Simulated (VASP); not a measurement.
**I-terminated Si(111): relaxation, ionisation energy and affinity**

Aim: ionisation energy and electron affinity of I-terminated Si(111), from a slab and a bulk run lined up through core potentials.

Main program and level: VASP 6.6.1; PBEsol; plane waves and PAW (Si), in the first sound run; inputs show where later runs differ.

**1. The starting structure**

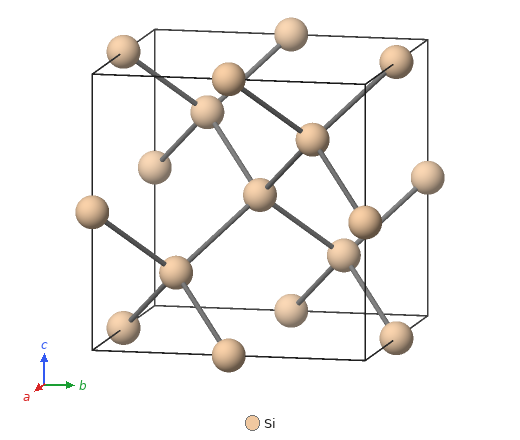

The cell as given, slightly off an axis (silicon light orange). This picture shows the conventional cell, with its axes. Some periodic images of atoms are drawn too.

**2. Relaxing the bulk crystal**

First cell and atoms are relaxed at a raised cutoff, so that later runs start from this functional's own cell.

Contents of INCAR:

```
SYSTEM = Si
PREC = Accurate
ENCUT = 350
EDIFF = 1E-06
NELM = 120
ISMEAR = 0
SIGMA = 0.03
LREAL = .FALSE.
ALGO = Normal
GGA = PS
NBANDS = 10
LORBIT = 11
LWAVE = .FALSE.
LCHARG = .FALSE.
KPAR = 4
LASPH = .TRUE.
IBRION = 2
NSW = 40
ISIF = 3
EDIFFG = -0.02
POTIM = 0.4
```

Contents of POSCAR:

```
Si
1.0
    0.0000000000      2.7150000000      2.7150000000
    2.7150000000      0.0000000000      2.7150000000
    2.7150000000      2.7150000000      0.0000000000
Si
2
Direct
    0.0000000000      0.0000000000      0.0000000000
    0.2500000000      0.2500000000      0.2500000000
```

Contents of KPOINTS:

```
Automatic mesh
0
Gamma
6 6 6
0 0 0
```

The projector-augmented-wave data sets are Si (PBE family, release 64).

Run with:

```console
mpirun -np 4 vasp_std
```

Log:

```text
[banner, memory and clock lines left out]
running    4 mpi-ranks, on    1 nodes
 distrk:  each k-point on    1 cores,    4 groups
 distr:  one band on    1 cores,    1 groups

 POSCAR found type information on POSCAR Si
 POSCAR found :  1 types and       2 ions
|                                                                             |
|               ----> ADVICE to this user running VASP <----                  |
|                                                                             |
|     You enforced a specific xc type in the INCAR file but a different       |
|     [... a line on the potential file left out ...]
|     I HOPE YOU KNOW WHAT YOU ARE DOING!                                     |
|                                                                             |

 LDA part: xc-table for (Slater+PW92), standard interpolation
 POSCAR, INCAR and KPOINTS ok, starting setup
 FFT: planning ... GRIDC
 FFT: planning ... GRID_SOFT
 FFT: planning ... GRID
 WAVECAR not read
 entering main loop
       N       E                     dE             d eps       ncg     rms          rms(c)
DAV:   1     0.203740583536E+01    0.20374E+01   -0.25667E+03   320   0.442E+02
DAV:   2    -0.112452083271E+02   -0.13283E+02   -0.12137E+02   442   0.696E+01
DAV:   3    -0.116908999952E+02   -0.44569E+00   -0.44466E+00   406   0.111E+01
DAV:   4    -0.116946684281E+02   -0.37684E-02   -0.37678E-02   414   0.120E+00
DAV:   5    -0.116946846753E+02   -0.16247E-04   -0.16247E-04   404   0.725E-02    0.501E+00
DAV:   6    -0.115371440036E+02    0.15754E+00   -0.89086E-02   358   0.128E+00    0.300E+00
DAV:   7    -0.114653148531E+02    0.71829E-01   -0.15765E-01   358   0.179E+00    0.188E-01
DAV:   8    -0.114658921677E+02   -0.57731E-03   -0.52742E-03   354   0.438E-01    0.799E-02
DAV:   9    -0.114659522587E+02   -0.60091E-04   -0.88309E-05   436   0.649E-02    0.543E-02
DAV:  10    -0.114659635571E+02   -0.11298E-04   -0.10489E-05   378   0.190E-02    0.761E-03
DAV:  11    -0.114659632575E+02    0.29968E-06   -0.45683E-07   280   0.366E-03
   1 F= -.11465963E+02 E0= -.11465963E+02  d E =-.114660E+02
 curvature:   0.00 expect dE= 0.000E+00 dE for cont linesearch  0.000E+00
 trial: gam= 0.00000 g(F)=  0.909E-47 g(S)=  0.402E-03 ort = 0.000E+00 (trialstep = 0.100E+01)
 search vector abs. value=  0.402E-03
 bond charge predicted
       N       E                     dE             d eps       ncg     rms          rms(c)
DAV:   1    -0.114662226733E+02   -0.25912E-03   -0.48389E-03   340   0.322E-01    0.668E-02
DAV:   2    -0.114661294785E+02    0.93195E-04   -0.96329E-05   344   0.533E-02    0.410E-02
DAV:   3    -0.114660815243E+02    0.47954E-04   -0.95900E-05   334   0.413E-02    0.119E-02
DAV:   4    -0.114660812735E+02    0.25082E-06   -0.14601E-06   316   0.836E-03
   2 F= -.11466081E+02 E0= -.11466081E+02  d E =-.118016E-03
 trial-energy change:   -0.000118  1 .order   -0.000125   -0.000402    0.000151
 step:   0.7105(harm=  0.7263)  dis= 0.00000  next Energy=   -11.466103 (dE=-0.140E-03)
 reached required accuracy - stopping structural energy minimisation
```

The job ended after 5 s (4 MPI ranks of AMD EPYC 7R43, shared host; peak memory 0.38 GiB).

The logs omit lines about the potential files and the build; timing stands in the text.

OUTCAR, selected parts (step 2):

```text
ion  position               nearest neighbor table
   1  0.000  0.000  0.000-   2 2.35   2 2.35   2 2.35   2 2.35
   2  0.250  0.250  0.250-   1 2.35   1 2.35   1 2.35   1 2.35

  LATTYP: Found a face centered cubic cell.
 ALAT       =     5.4300000000

 Subroutine GETGRP returns: Found 48 space group operations
 (whereof 24 operations were pure point group operations)

The static configuration has the point symmetry T_d .
 The point group associated with its full space group is O_h .

 Found     16 irreducible k-points:

   k-points           NKPTS =     16   k-points in BZ     NKDIM =     16   number of bands    NBANDS=     10

   dimension x,y,z NGX =    24 NGY =   24 NGZ =   24
   dimension x,y,z NGXF=    48 NGYF=   48 NGZF=   48

   ENCUT  =  350.0 eV  25.72 Ry    5.07 a.u.   5.86  5.86  5.86*2*pi/ulx,y,z

   NELECT =       8.0000    total number of electrons

 k-points in reciprocal lattice and weights: Automatic mesh
   0.00000000  0.00000000  0.00000000       0.005
   0.16666667  0.00000000  0.00000000       0.037
   0.33333333  0.00000000  0.00000000       0.037
   0.50000000  0.00000000  0.00000000       0.019
   0.16666667  0.16666667  0.00000000       0.028
   0.33333333  0.16666667  0.00000000       0.111
   0.50000000  0.16666667  0.00000000       0.111
  -0.33333333  0.16666667  0.00000000       0.111
  -0.16666667  0.16666667  0.00000000       0.056
[...]
-0.33333333  0.33333333  0.16666667       0.111
  -0.33333333  0.50000000  0.16666667       0.056

 average (electrostatic) potential at core
       1 -83.0731       2 -83.0731

 E-fermi :   5.8880

 k-point     1 :       0.0000    0.0000    0.0000
  band No.  band energies     occupation
      1      -6.2080      2.00000
      2       5.7549      2.00000
      3       5.7549      2.00000
      4       5.7549      2.00000
      5       8.2667      0.00000
      6       8.2667      0.00000
      7       8.2667      0.00000
      8       9.0276      0.00000
      9      13.4393      0.00000
    ...

 k-point     2 :       0.1667    0.0000    0.0000
  band No.  band energies     occupation
      1      -5.8467      2.00000
      2       3.3577      2.00000
      3       5.3010      2.00000
      4       5.3010      2.00000
      5       8.0285      0.00000
      6       8.9169      0.00000
      7       8.9169      0.00000
      8      11.1210      0.00000
      9      12.7789      0.00000
    ...

 k-point     3 :       0.3333    0.0000    0.0000
  band No.  band energies     occupation
      1      -4.8295      2.00000
      2       0.3994      2.00000
      3       4.7511      2.00000
      4       4.7511      2.00000
      5       7.4295      0.00000
      6       9.2005      0.00000
      7       9.2005      0.00000
      8      13.4441      0.00000
      9      13.6739      0.00000
    ...

  Total       -0.0313902     -0.0313902     -0.0313902      0.0000000      0.0000000      0.0000000
  in kB       -1.2504690     -1.2504690     -1.2504690      0.0000000      0.0000000      0.0000000
  external PRESSURE =      -1.2504690 kB  Pullay stress =       0.0000000 kB

  energy-cutoff  :      350.00
  volume of cell :       40.22
      direct lattice vectors                 reciprocal lattice vectors
    -0.000000000  2.719363274  2.719363274    -0.183866571  0.183866571  0.183866571
     2.719363274  0.000000000  2.719363274     0.183866571 -0.183866571  0.183866571
     2.719363274  2.719363274  0.000000000     0.183866571  0.183866571 -0.183866571

 POSITION                                       TOTAL-FORCE (eV/Angst)
 -----------------------------------------------------------------------------------
      5.43873      5.43873      5.43873        -0.000000     -0.000000      0.000000
      1.35968      1.35968      1.35968         0.000000      0.000000     -0.000000
 -----------------------------------------------------------------------------------
    total drift:                               -0.000000      0.000000      0.000000

  FREE ENERGIE OF THE ION-ELECTRON SYSTEM (eV)
  ---------------------------------------------------
  free  energy   TOTEN  =       -11.4660812735 eV

  energy  without entropy=      -11.4660812735  energy(sigma->0) =      -11.46608127

 reached required accuracy - stopping structural energy minimisation

 total charge
# of ion       s       p       d       tot
------------------------------------------
    1        0.750   0.940   0.000   1.690
    2        0.750   0.940   0.000   1.690
--------------------------------------------------
tot          1.499   1.881   0.000   3.380

[... 3 further parts left out ...]
```

CONTCAR:

```
Si
   1.00000000000000
    -0.0000000000000000    2.7193632735916058    2.7193632735916058
     2.7193632735916058    0.0000000000000000    2.7193632735916058
     2.7193632735916058    2.7193632735916058    0.0000000000000000
  Si
     2
Direct
     1.0000000000000000    1.0000000000000000    1.0000000000000000
     0.2500000000000000    0.2500000000000000    0.2500000000000000
```

The PAW data sets were made with PBE, which is usual practice but a small mismatch for other functionals. The run keeps the 48 symmetry operations of its start, so it cannot find a distortion of lower symmetry.

Relaxation path:

| step | energy less that of the first step (eV) | largest force (eV/Å) | pressure (GPa) | volume (Å³) |
| --- | --- | --- | --- | --- |
| 1 | 0.0000 | 0.0000 | 0.33 | 40.03 |
| 2 | -0.0001 | 0.0000 | -0.12 | 40.22 |

| conventional cell, symmetrised | before | after | change |
| --- | --- | --- | --- |
| a (Å) | 5.430 | 5.439 | +0.2 % |
| b (Å) | 5.430 | 5.439 | +0.2 % |
| c (Å) | 5.430 | 5.439 | +0.2 % |
| volume (Å³/atom) | 20.01 | 20.11 | +0.5 % |

The relaxed structure:

```
Si
1.0
     0.00000    2.71936    2.71936
     2.71936    0.00000    2.71936
     2.71936    2.71936    0.00000
Si
2
Cartesian
  0.0000 0.0000 0.0000
  1.3597 1.3597 1.3597
```

Numbers from this step:

```yaml
electronic_cycles: 15
electrons: 8
free_energy_toten: -11.47 eV
fermi_energy: 5.888 eV
```

The run ended after 2 ionic steps, 0.000 eV below its first step, once forces and stress met EDIFFG = -0.02.

**3. Band edges of the bulk**

A static bulk run at the slab's cutoff gives the band edges and the core potentials that tie them to the slab.

Contents of INCAR:

```
SYSTEM = Si
PREC = Normal
ENCUT = 320
EDIFF = 1E-06
NELM = 120
ISMEAR = 0
SIGMA = 0.03
LREAL = .FALSE.
ALGO = Normal
GGA = PS
NBANDS = 10
LORBIT = 11
LWAVE = .FALSE.
LCHARG = .FALSE.
KPAR = 4
LASPH = .TRUE.
```

Contents of POSCAR:

```
Si
1.0
    0.0000000000      2.7193632736      2.7193632736
    2.7193632736      0.0000000000      2.7193632736
    2.7193632736      2.7193632736      0.0000000000
Si
2
Direct
    0.0000000000      0.0000000000      0.0000000000
    0.2500000000      0.2500000000      0.2500000000
```

Contents of KPOINTS:

```
Automatic mesh
0
Gamma
14 14 14
0 0 0
```

Run with:

```console
mpirun -np 4 vasp_std
```

Log:

```text
[banner, memory and clock lines left out]
running    4 mpi-ranks, on    1 nodes
 distrk:  each k-point on    1 cores,    4 groups
 distr:  one band on    1 cores,    1 groups

 POSCAR found type information on POSCAR Si
 POSCAR found :  1 types and       2 ions
 [... a notice as in an earlier step ...]

 LDA part: xc-table for (Slater+PW92), standard interpolation
 POSCAR, INCAR and KPOINTS ok, starting setup
 FFT: planning ... GRIDC
 FFT: planning ... GRID_SOFT
 FFT: planning ... GRID
 WAVECAR not read
 entering main loop
       N       E                     dE             d eps       ncg     rms          rms(c)
DAV:   1     0.871321125193E+00    0.87132E+00   -0.24592E+03  2080   0.419E+02
DAV:   2    -0.113952057962E+02   -0.12267E+02   -0.11773E+02  2976   0.674E+01
DAV:   3    -0.117083674156E+02   -0.31316E+00   -0.31280E+00  2584   0.969E+00
DAV:   4    -0.117103951673E+02   -0.20278E-02   -0.20275E-02  2562   0.982E-01
DAV:   5    -0.117104133951E+02   -0.18228E-04   -0.18228E-04  2602   0.791E-02    0.500E+00
DAV:   6    -0.115587440594E+02    0.15167E+00   -0.86214E-02  2330   0.125E+00    0.300E+00
DAV:   7    -0.114895476960E+02    0.69196E-01   -0.15253E-01  2368   0.175E+00    0.185E-01
DAV:   8    -0.114900637166E+02   -0.51602E-03   -0.51539E-03  2346   0.430E-01    0.794E-02
DAV:   9    -0.114901190576E+02   -0.55341E-04   -0.86145E-05  2800   0.626E-02    0.543E-02
DAV:  10    -0.114901300534E+02   -0.10996E-04   -0.10858E-05  2352   0.191E-02    0.825E-03
DAV:  11    -0.114901297345E+02    0.31888E-06   -0.39928E-07  1624   0.346E-03
   1 F= -.11490130E+02 E0= -.11490130E+02  d E =-.539210E-12
```

Run time: 6.2 s. Hardware: 4 MPI ranks; peak memory 0.39 GiB.

Parts of OUTCAR (step 3):

```text
  LATTYP: Found a face centered cubic cell.
 ALAT       =     5.4387265472

 Found    104 irreducible k-points:

   k-points           NKPTS =    104   k-points in BZ     NKDIM =    104   number of bands    NBANDS=     10

   dimension x,y,z NGX =    18 NGY =   18 NGZ =   18
   dimension x,y,z NGXF=    36 NGYF=   36 NGZF=   36

   ENCUT  =  320.0 eV  23.52 Ry    4.85 a.u.   5.61  5.61  5.61*2*pi/ulx,y,z

   NELECT =       8.0000    total number of electrons

 E-fermi :   5.8709

 k-point     1 :       0.0000    0.0000    0.0000
  band No.  band energies     occupation
      1      -6.2150      2.00000
      2       5.7460      2.00000
      3       5.7460      2.00000
      4       5.7460      2.00000
      5       8.2634      0.00000
      6       8.2634      0.00000
      7       8.2634      0.00000
      8       9.0185      0.00000
      9      13.4461      0.00000
    ...

 k-point     2 :       0.0714    0.0000    0.0000
  band No.  band energies     occupation
      1      -6.1481      2.00000
      2       5.0721      2.00000
      3       5.6364      2.00000
      4       5.6364      2.00000
      5       8.3127      0.00000
      6       8.4238      0.00000
      7       8.4238      0.00000
      8       9.5214      0.00000
      9      13.2265      0.00000
    ...

  Total       -0.0581472     -0.0581472     -0.0581472      0.0000000     -0.0000000      0.0000000
  in kB       -2.3163692     -2.3163692     -2.3163692      0.0000000     -0.0000000      0.0000000
  external PRESSURE =      -2.3163692 kB  Pullay stress =       0.0000000 kB

  energy-cutoff  :      320.00
  volume of cell :       40.22
      direct lattice vectors                 reciprocal lattice vectors
     0.000000000  2.719363274  2.719363274    -0.183866571  0.183866571  0.183866571
     2.719363274  0.000000000  2.719363274     0.183866571 -0.183866571  0.183866571
     2.719363274  2.719363274  0.000000000     0.183866571  0.183866571 -0.183866571

 POSITION                                       TOTAL-FORCE (eV/Angst)
 -----------------------------------------------------------------------------------
      0.00000      0.00000      0.00000        -0.000000      0.000000      0.000000
      1.35968      1.35968      1.35968         0.000000     -0.000000     -0.000000
 -----------------------------------------------------------------------------------
    total drift:                               -0.000000     -0.000000     -0.000000

  FREE ENERGIE OF THE ION-ELECTRON SYSTEM (eV)
  ---------------------------------------------------
  free  energy   TOTEN  =       -11.4901297345 eV

  energy  without entropy=      -11.4901297345  energy(sigma->0) =      -11.49012973

 total charge
# of ion       s       p       d       tot
------------------------------------------
    1        0.753   0.938   0.000   1.691
    2        0.753   0.938   0.000   1.691
--------------------------------------------------
tot          1.506   1.875   0.000   3.381

[... 2 parts as in an earlier step ...]

[... 7 further parts left out ...]
```

The gap is read on the k-mesh alone, so it is an upper bound where the band edges lie off the mesh.

This step gave:

```
electronic cycles              : 11
free energy (TOTEN)            : -11.49 eV
Fermi energy                   : 5.871 eV
metallic                       : no
gap on the k-mesh              : 0.4662 eV
least direct gap on the k-mesh : 2.517 eV
```

[end of part 1 of 3]

[Lines on the potential files, build, host, timing and source positions are cut from VASP's logs without a mark.]

[Logs are printed without paths, hosts, clocks, repeated set-up lines and the standing remarks that a program may print on its own settings, such as how far it seeks lower states.]

[Hosts, paths, dates, database ids (printed as entryN), source tags and the programs' standing remarks are cut or masked in the printed files.]

[Runs that stopped without an error message from VASP are left out.]

[In band tables of VASP the shares of atoms and orbitals are scaled to a sum of 1 inside the atoms' spheres.]
